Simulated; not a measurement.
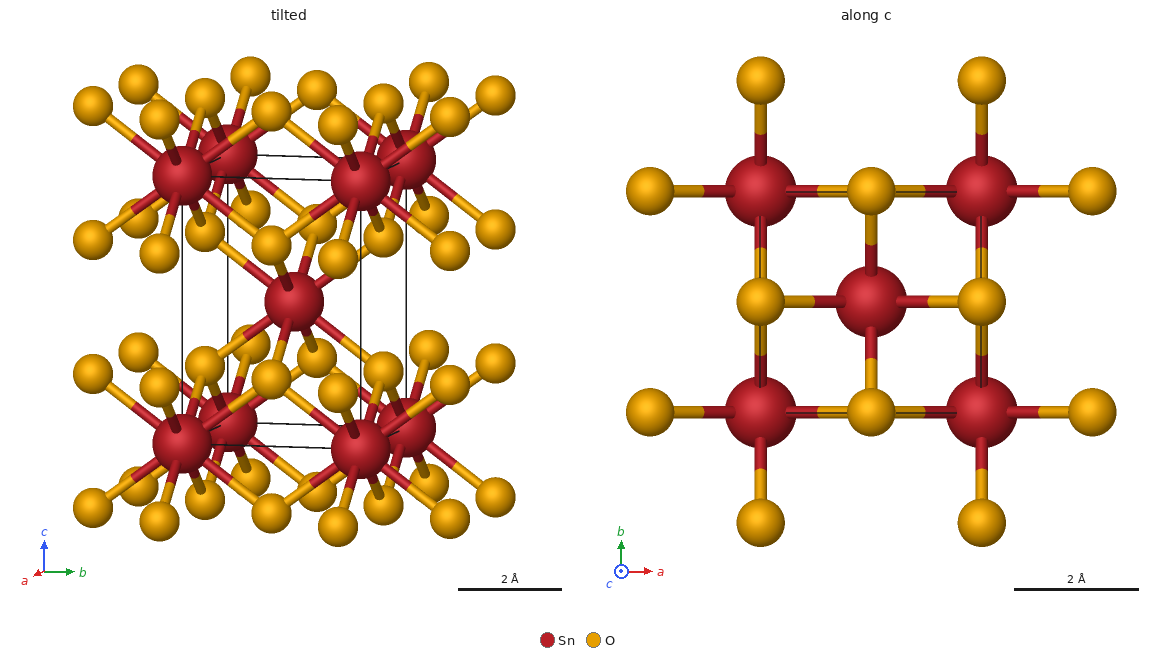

Drawn in the ball-and-stick manner and seen slightly off an axis and along the c axis. The parallelepiped is the conventional unit cell. A few atoms beyond the faces are included.

SnO2, space group I4/mmm (No. 139), a = 3.58 Å, b = 3.58 Å, c = 5.25 Å, α = 90.00°, β = 90.00°, γ = 90.00°.

Computational set-up: DFT, r2SCAN, plane waves, PAW, plane waves up to 500 eV, k-points about 0.27 Å⁻¹ apart, Fermi-Dirac smearing of 0.02 eV, no spin polarisation.

**How large a gap does the method give, if there is one?**

A semiconductor at this level, with a gap of 0.29 eV, indirect; the smallest direct gap is 1.59 eV.

**Which way would the volume go on relaxing?**

The computed pressure is -7.2 GPa (stretched: it would shrink). The stress isn't hydrostatic: its largest component is 18.3 GPa in size.

The cell started as a structure type filled with these elements by a generator (whether the compound takes this form wasn't checked). The cell was then strained or its atoms displaced on purpose. A calculation with the program used it as input.

At this level of theory the cell isn't at rest (stretched, at -7 GPa), so its distances can differ from those at equilibrium, the more so the softer the solid.

The r2SCAN single point behind this (3 atoms in its input) took 2 s of wall time on 4 threads (processor not recorded). Command: `dft run input.yaml --threads 4 --pin off --max-ram 3686MiB --backend cpu --events-out ev --progress --plain --runs-dir out`. The program was a development build.
